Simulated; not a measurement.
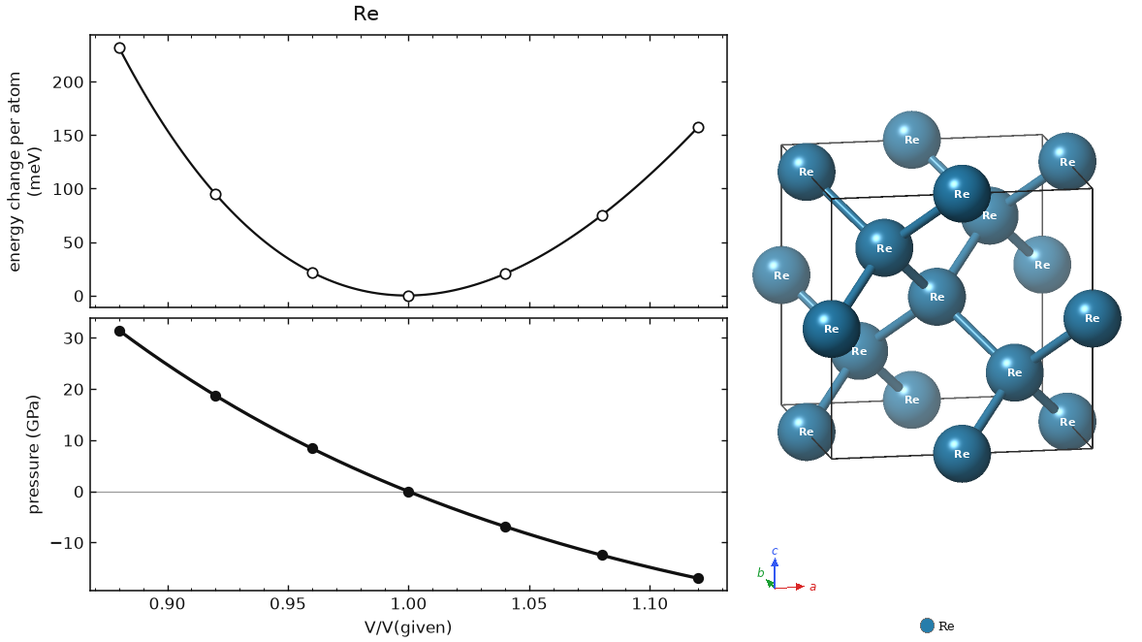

The picture above shows the energy change per atom and pressure against V/V(given) for Re, space group Fd-3m (No. 227). The conventional cell is drawn beside the plot.

Cell as given: a = 3.971 Å, b = 3.971 Å, c = 3.971 Å, α = 60.00°, β = 60.00°, γ = 60.00°; 2 atoms.

Computed with an electronic-structure code: plane-wave DFT, scalar-relativistic PAW made under PBE with cores redone for the functional, no dispersion; the given relaxed cell is scaled uniformly, energy at zero smearing counts from the unscaled cell, pressure at the given Fermi-Dirac smearing is positive in compression. Level: r2SCAN, no spin polarisation.

| setting | value |
| --- | --- |
| wave cutoff | 500 eV |
| smearing width | 0.1 eV |
| k mesh | 11×11×11 |

V(given) is 22.14 Å³/atom.

The numbers behind the figure:

```
V/V(given)  energy change per atom (meV)  pressure (GPa)
      0.88                           232           31.42
      0.92                            95           18.69
      0.96                            22            8.35
      1.00                             0           -0.06
      1.04                            20           -6.91
      1.08                            75          -12.49
      1.12                           157          -17.01
```

Run times: 7 timed runs behind this (r2SCAN equation of state; inputs of 2 atoms) took 6.8 to 11 s of wall time each (median 7.6 s), on one thread of Intel Xeon Platinum 8259CL (Skylake/Cascade Lake). Launch command: `dft run input.yaml --threads 1 --pin off --max-ram 3584MiB --backend cpu --events-out ev --progress --plain --runs-dir out`. The hosts were shared with other jobs. The program was a development build.
